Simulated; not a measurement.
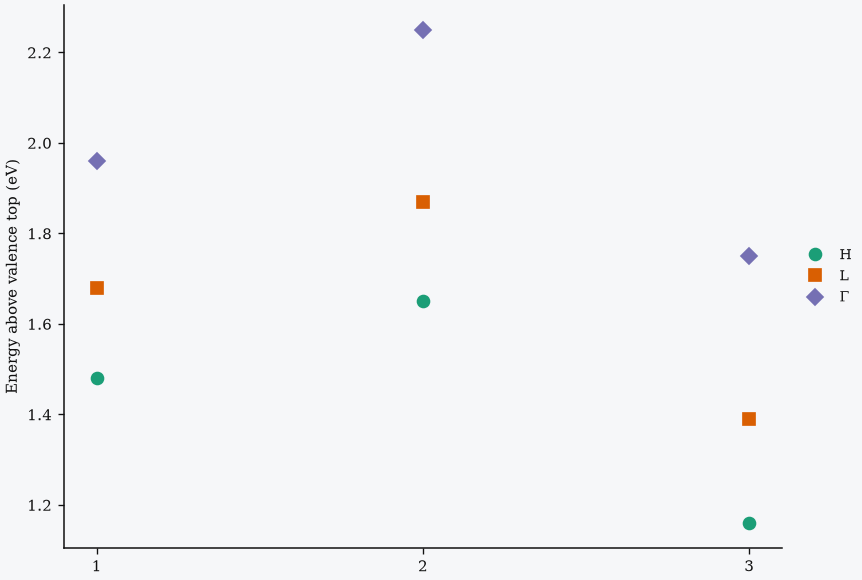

Lowest conduction level at each named k point, counted from the valence-band top at H, by several methods on one cell of PbSe (wurtzite type before relaxing), space group P6_3mc, 4 atoms in the cell, relaxed with r2SCAN; a = 5.174 Å, c = 6.215 Å (hexagonal axes). All runs are without spin-orbit coupling and carry no moments.

Question: Which column is which method? They are r2SCAN, HSE06 and PBE.

Answer: 1 is r2SCAN; 2 is HSE06; 3 is PBE.

| method | program | H (eV) | L (eV) | Γ (eV) |
| --- | --- | --- | --- | --- |
| PBE | unnamed code | 1.16 | 1.39 | 1.75 |
| r2SCAN | unnamed code | 1.48 | 1.68 | 1.96 |
| HSE06 | unnamed code | 1.65 | 1.87 | 2.25 |

Question: Does HSE06 shift these levels rigidly from PBE?

Answer: The shifts are +0.49 eV at H, +0.48 eV at L and +0.50 eV at Γ, and at points that aren't plotted +0.50 eV (A), +0.58 eV (M) and +0.58 eV (K): over the named points that both runs hold, a spread of 0.10 eV on a mean of 0.52 eV, so one shift describes them only roughly.

Settings. PBE: built-in PAW set, 6×6×4 k mesh, 420 eV cutoff, Fermi-Dirac smearing of 0.02 eV. r2SCAN: built-in PAW set, 6×6×4 k mesh, 500 eV cutoff, fixed occupations. HSE06: built-in PAW set, 6×6×4 k mesh, 420 eV cutoff, fixed occupations.

Spin-orbit coupling is left out, which matters for Pb and Se. The usual form of PbSe is rocksalt. r2SCAN and HSE06: the PAW data sets were made with another functional.

Wall times with 4 atoms in the input: PBE single point, 5.7 s; r2SCAN single point, 11 s; HSE06 single point, 6.6 min. They ran on 4 threads of Intel Xeon at 2.5 GHz (Skylake/Cascade Lake). Launch command: `dft run input.yaml --threads 4 --pin off --max-ram 4608MiB --backend cpu --events-out ev --progress --plain --runs-dir out`. Each time covers all that its run computed. The hosts were shared, and the program was a development build.
